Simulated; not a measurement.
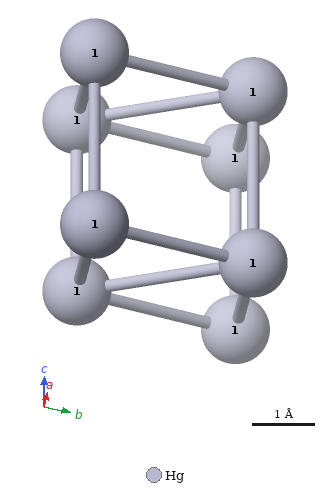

The structure as given in the input (ball-and-stick view of the cell of the calculation, seen at an oblique angle; atoms are numbered from 1 in the order of the input). An atom can appear more than once, as a periodic image. Near neighbours in the periodic cell (some may lie outside the picture): Hg has 8 Hg at 2.98 to 3.17 Å.

## Hg: geometry relaxation

- system: Hg (1 atom in the cell)
- method: DFT, PBE, all-electron LAPW, scalar-relativistic, no spin polarisation

It belongs to a series of runs on one base structure; here: simple_hexagonal relaxed under pressure, LAPW. Figures and captions count atoms from 1; the log counts them from 0 in places.

### The input
```yaml
crystal:
  lattice:
    - [3.1700948904, 0.0, 0.0]
    - [-1.5850474452, 2.7453827075, 0.0]
    - [0.0, 0.0, 2.9790698274]
  atoms:
    - { symbol: Hg, position: [0.0, 0.0, 0.0] }
kpoints:
  mp_grid: { grid: [14, 14, 13] }
scf:
  occupations: { method: fermi_dirac, width: 0.08 }
hamiltonian:
  xc: pbe
  pseudopotentials: { kind: all_electron, lapw: { basis_error: 0.0005 } }
output:
  forces: true
  stress: true
  eigenvalues: true
relax:
  f_tol: 0.005
  max_steps: 12
  cell: { p_target: 2.1, stress_tol: 0.03 }
```

Launch command:
```bash
dft run input.yaml --threads 1 --pin off --max-ram 3584MiB --backend cpu --events-out ev --progress --plain --runs-dir out
```

### The program's output
```
The last accepted step is kept in [file] (removed where the run ends without a failure and the disk answers)
LAPW: plane waves up to 8.356 Å⁻¹, error target 5.0e-4 eV per atom; small_component_spin mean_spin; Hg in spheres of 1.445 Å, 44 of its electrons in bands, Dirac shells [] (how accurate: hamiltonian.pseudopotentials.lapw.basis_error, Limitations)
Engine: dft, aarch64-unknown-linux-gnu
Pseudopotentials: kind: all_electron
Pseudopotential: Hg, LAPW, valence charge 44, lapw/all_electron/scalar/gaussian/Hg, Koelling and Harmon's equation, gaussian nucleus
Functional definition: PBE
  parameter kappa = 0.804
  parameter beta = 0.06672455060314922
  exchange = pbe_x(kappa = kappa, mu = beta*pi^2/3)
  correlation = pbe_c(beta = beta)
Crystal: 1 atoms, lattice volume = 25.927 Å³
Basis set: ecut = 266.01029807598024 eV, 253 PW (Γ), exchange–correlation at level 2
Bands: 27, of which v1, the nominal top of the filled ones, is band 22 counted from 1 (21 counted from 0)
Symmetry: 24 space group operations
Space group: P6/mmm (ITA 191), of the structure as read, at distance tolerance 3.0e-5 Å
k-points: 168 of 2548
Non-local potential: Hg, projectors of the file, none
Initial density: superposition of atomic densities (chi_scale 0.1, normalization cell)
Initial wavefunctions: plane waves of lowest kinetic energy (no species holds an atomic orbital)
Functional: x = pbe(κ = 0.804, μ = 0.2195149727645171), c = pbe(β = 0.06672455060314922)
iter 1 solved again at ethr=6.64e-5 eV; its pass at ethr=1.00e-1 eV (dr2=2.92e-2 eV) is discarded
SCF iter   1: F=—  HF=-533829.872162 eV  |F-HF|=—  |Δ(HF+E_count)|=         —  Δρ=1.06e-2  dr2=2.93e-2  ethr=6.64e-5  ⟨swp⟩=3.0  Hψ=27766  notcnv=0
preconditioner: auto → none  [metal: Δε(μ)=0.081 eV  Ē_g=15.665 eV  σ=0.080 eV  W_gap=0.24  n_scr=8 (ndim 8)  ℏωp=25.3 eV  f_vac=0.258  D(μ)=0.26/eV (n_scr^D=0)  sad-step TF]
SCF iter   2: F=—  HF=-533829.838696 eV  |F-HF|=—  |Δ(HF+E_count)|=   3.35e-2  Δρ=5.26e-3  dr2=8.49e-3  ethr=6.64e-5  ⟨swp⟩=2.0  Hψ=13319  notcnv=0
SCF iter   3: F=—  HF=-533829.838444 eV  |F-HF|=—  |Δ(HF+E_count)|=   2.52e-4  Δρ=2.73e-3  dr2=2.23e-3  ethr=1.93e-5  ⟨swp⟩=2.1  Hψ=12985  notcnv=0
iter 4 solved again at ethr=9.88e-8 eV; its pass at ethr=5.07e-6 eV (dr2=4.35e-5 eV) is discarded
SCF iter   4: F=—  HF=-533829.839028 eV  |F-HF|=—  |Δ(HF+E_count)|=   5.84e-4  Δρ=3.88e-4  dr2=4.34e-5  ethr=9.88e-8  ⟨swp⟩=2.0  Hψ=22422  notcnv=0
SCF iter   5: F=—  HF=-533829.839008 eV  |F-HF|=—  |Δ(HF+E_count)|=   1.94e-5  Δρ=5.94e-5  dr2=6.13e-7  ethr=9.86e-8  ⟨swp⟩=3.0  Hψ=13399  notcnv=0
SCF iter   6: F=-533829.839010 eV  HF=-533829.839010 eV  |F-HF|=1.53e-8  |Δ(HF+E_count)|=   2.06e-6  Δρ=7.65e-6  dr2=1.02e-8  ethr=1.39e-9  ⟨swp⟩=3.0  Hψ=13927  notcnv=0
SCF 1 converged in 6 iterations: F = -533829.839010 eV  dr2 = 1.02e-8
relax step   1: F+E_penalty+E_count = -533829.83901019 eV  Δ(F+E_penalty+E_count) = +0.000e0 eV  max|allowed force component| = 0.000e0 eV/Å  Δτ_max = 0.0000 Å  P = +2.091 GPa  Ω = 25.927 Å³  (6 SCF iters, accepted)
Initial density: handed on by an earlier stage of this run
Initial wavefunctions: those handed on with the density
iter 1 solved again at ethr=3.02e-11 eV; its pass at ethr=1.00e-1 eV (dr2=1.33e-8 eV) is discarded
SCF iter   1: F=—  HF=-533829.839010 eV  |F-HF|=—  |Δ(HF+E_count)|=         —  Δρ=7.43e-6  dr2=1.33e-8  ethr=3.02e-11  ⟨swp⟩=4.6  Hψ=22387  notcnv=0
preconditioner: auto → none  [metal: Δε(μ)=0.091 eV  Ē_g=15.927 eV  σ=0.080 eV  W_gap=0.26  n_scr=8 (ndim 8)  ℏωp=25.3 eV  f_vac=0.236  D(μ)=0.28/eV (n_scr^D=0)]
SCF iter   2: F=-533829.839010 eV  HF=-533829.839010 eV  |F-HF|=3.14e-9  |Δ(HF+E_count)|=   5.48e-8  Δρ=2.94e-6  dr2=1.44e-9  ethr=3.02e-11  ⟨swp⟩=3.0  Hψ=13165  notcnv=0
SCF 2 converged in 2 iterations: F = -533829.839010 eV  dr2 = 1.44e-9
relax step   2: F+E_penalty+E_count = -533829.83901021 eV  Δ(F+E_penalty+E_count) = -1.793e-8 eV  max|allowed force component| = 0.000e0 eV/Å  Δτ_max = 0.0000 Å  P = +2.091 GPa  Ω = 25.927 Å³  stress off target by 1.60e-2 GPa  SCF on the basis re-selected at this cell (its energy is not comparable with the rows above)  (2 SCF iters)
basis re-selected at this cell: Δ(F+E_penalty+E_count) = -1.793e-8 eV, ΔP = +0.000 GPa vs the last step (what re-selecting the basis moved, after the strain that the cell walked since its last selection, with what the two solves' SCF thresholds leave and, on support functions, any second-order correction that the steps lacked; it is no measure of the basis error at this ecutwfc). This SCF's stress stands 1.60e-2 GPa from its target on what of the cell is left free (relax.cell.stress_tol is 3.00e-2 GPa) and its largest allowed force component is 0.00e0 eV/Å (relax.f_tol is 5.00e-3 eV/Å): within both
SCF converged after 2 iterations
Free energy (F): -533829.839010 eV
Harris-Foulkes:  -533829.839010 eV  (|F-HF|=3.14e-9)
Internal energy: -533829.833118 eV  (E = F + TS)
E sigma→0 (E₀):  -533829.836064 eV
Entropy (-TS):   -0.005892 eV (-5.892 meV/atom)
Fermi energy:    16.049360 eV
--- Per-component energies (eV) ---
  E_band       = -4727.860718
  E_kinetic    = 610731.843381
  E_xc         = -10135.406771
  E_electrostatic = -1134426.269729  (all electrons and nuclei)
  E_smearing   = -0.005892  (= −TS)
  E_closure    = 0.000000  (closes the sum)
  E_atoms      = -533829.672411  (free atoms, spherical and without spin; not in F)
  Σ components = -533829.839010   (vs F -533829.839010, Δ=0.00e0)
  Basis errors (estimates in eV, not in F): energy 1.7e-4 per atom: plane waves 1.7e-4 (9.2e-5 summed), levels above the bands 2.4e-89, relativity 3.9e-8, radial functions 1.9e-6, core shells 5.6e-9; eigenvalues (radial functions only) 2.9e-6; not estimated: angular momenta, meshes, grids; target (lapw.basis_error) 5.0e-4; muffin-tin radii Hg 1.445 Å
--- Forces (eV/Å), atoms counted from 1 ---
  atom   1  Hg     0.00000000     0.00000000     0.00000000
  max |Σ_I F_I| component: 1.85e-32 eV/Å
--- Stress (GPa, compression-positive) ---
        2.084002       0.000000       0.000000
        0.000000       2.084002       0.000000
        0.000000       0.000000       2.106420
  P = ⅓ Tr σ = 2.0915 GPa (20.915 kbar)
--- Band table (eV; the first three rows and the last of 168) ---
  k-point 0: bands = ["-329.0550", "-329.0550", "-329.0508", "-329.0481", "-329.0481", "-98.7736", "-76.7517", "-76.7516", "-76.7465", "-76.7458", "-76.7458", "-76.7454", "-76.7454", "-47.1966", "-47.1966", "-47.1938", "7.5057", "8.0131", "9.0461", "9.0461", "10.1346", "10.1346", "25.9567", "28.7640", "28.7640", "28.8975", "30.5648"]
  k-point 1: bands = ["-329.0550", "-329.0550", "-329.0508", "-329.0481", "-329.0481", "-98.7735", "-76.7517", "-76.7516", "-76.7465", "-76.7458", "-76.7458", "-76.7454", "-76.7454", "-47.1969", "-47.1964", "-47.1964", "7.6100", "8.0921", "9.0536", "9.0536", "10.0930", "10.0930", "24.8138", "28.9643", "28.9643", "28.9837", "31.8436"]
  k-point 2: bands = ["-329.0550", "-329.0550", "-329.0508", "-329.0481", "-329.0481", "-98.7732", "-76.7517", "-76.7516", "-76.7465", "-76.7458", "-76.7458", "-76.7454", "-76.7454", "-47.2052", "-47.1958", "-47.1958", "7.8228", "8.4196", "9.0746", "9.0746", "9.9799", "9.9799", "22.7480", "29.2389", "29.5462", "29.5462", "33.8588"]
  k-point 167: bands = ["-329.0550", "-329.0550", "-329.0508", "-329.0481", "-329.0481", "-98.7710", "-76.7517", "-76.7516", "-76.7467", "-76.7458", "-76.7457", "-76.7454", "-76.7454", "-47.2418", "-47.2188", "-47.2139", "8.6060", "8.7848", "9.2577", "9.5809", "10.5155", "17.8595", "19.9049", "20.0393", "21.6587", "24.7295", "25.3160"]
--- Relaxed structure (1 steps of the walk, 1 accepted, 1 SCFs on fresh bases) ---
  F+E_penalty+E_count = -533829.83901021 eV   max|allowed force component| = 0.000e0 eV/Å   (the final SCF, on the basis selected at the relaxed cell)
  cell:  # Å, volume = 25.9272 Å³
    - [3.1700948904036688, 0.0, 0.0]
    - [-1.5850474452018344, 2.745382707496823, 0.0]
    - [0.0, 0.0, 2.9790698274]
  atoms:
    - { symbol: Hg, position: [0.0, 0.0, 0.0] }
```

### Trajectory as extended XYZ (Å, eV, eV/Å), 2 frames, from step=1 to step=2
```
1
Lattice="3.1701 0.0000 0.0000 -1.5850 2.7454 0.0000 0.0000 0.0000 2.9791" Properties=species:S:1:pos:R:3:forces:R:3 step=1 energy=-533829.83901 pressure_GPa=2.09
Hg    0.0000    0.0000    0.0000    0.0000   0.0000   0.0000
1
Lattice="3.1701 0.0000 0.0000 -1.5850 2.7454 0.0000 0.0000 0.0000 2.9791" Properties=species:S:1:pos:R:3:forces:R:3 step=2 energy=-533829.83901 pressure_GPa=2.09
Hg    0.0000    0.0000    0.0000    0.0000   0.0000   0.0000
```

### Key numbers

| quantity | value |
| --- | --- |
| outcome | converged |
| space group (tolerance 0.01 Å) | P6/mmm (191) |
| electrons in bands | 44 |
| free energy | −533829.8390 eV |
| Fermi energy | 16.049 eV |
| pressure | 2.09 GPa |
| final volume | 25.93 Å³ |
| largest force (length of the vector) at the end | under 0.001 eV/Å |
| final cell | a = 3.170 Å, b = 3.170 Å, c = 2.979 Å, α = 90.00°, β = 90.00°, γ = 120.00° |
| hardware | 1 thread of Arm Neoverse N1, 24 GiB of memory available, shared host |
| wall time | 48 s |
| peak memory | 0.43 GiB |

Spin–orbit coupling is left out, which matters for Hg.
